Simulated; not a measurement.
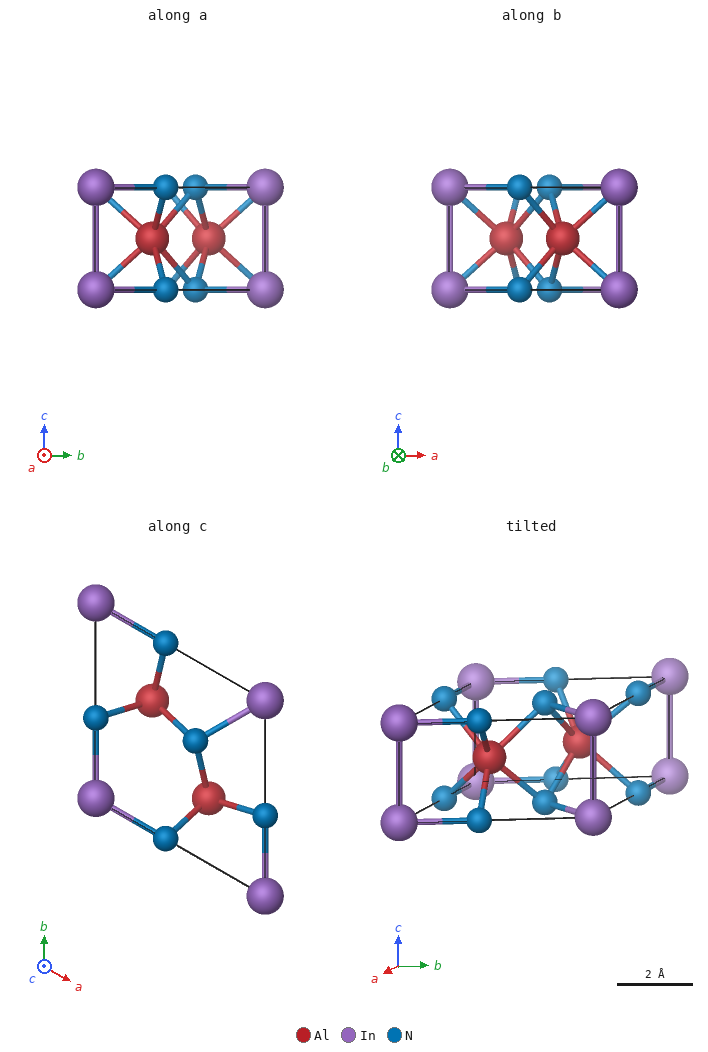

The crystal in a ball-and-stick representation, seen along the a axis, along the b axis, along the c axis and slightly off an axis. The wireframe shows the conventional unit cell.

Lattice parameters: a = 5.250 Å, b = 5.250 Å, c = 2.748 Å, α = 90.00°, β = 90.00°, γ = 120.00°.

### Express the structure as a table of Wyckoff sites, with free fractional coordinates to two decimals.

Space group P-62m (No. 189).
```json
{"atom": "Al", "site": "2d", "x": "0.3333", "y": "0.6667", "z": "0.50"}
{"atom": "In", "site": "1a", "x": "0.00", "y": "0.00", "z": "0.00"}
{"atom": "N", "site": "3f", "x": "0.41", "y": "0.00", "z": "0.00"}
```

The structure comes from a random cell made by a generator, so it need not be a real form of the compound. It is drawn as it came out of a relaxation with DFT PBE, scalar-relativistic, plane waves, PAW.

The PBE cell relaxation behind this (6 atoms in its input) took 5.7 min of wall time on one thread of Intel Xeon at 2.5 GHz (Skylake/Cascade Lake), with a peak memory of 0.56 GiB. The host was shared, and the program was a development build.
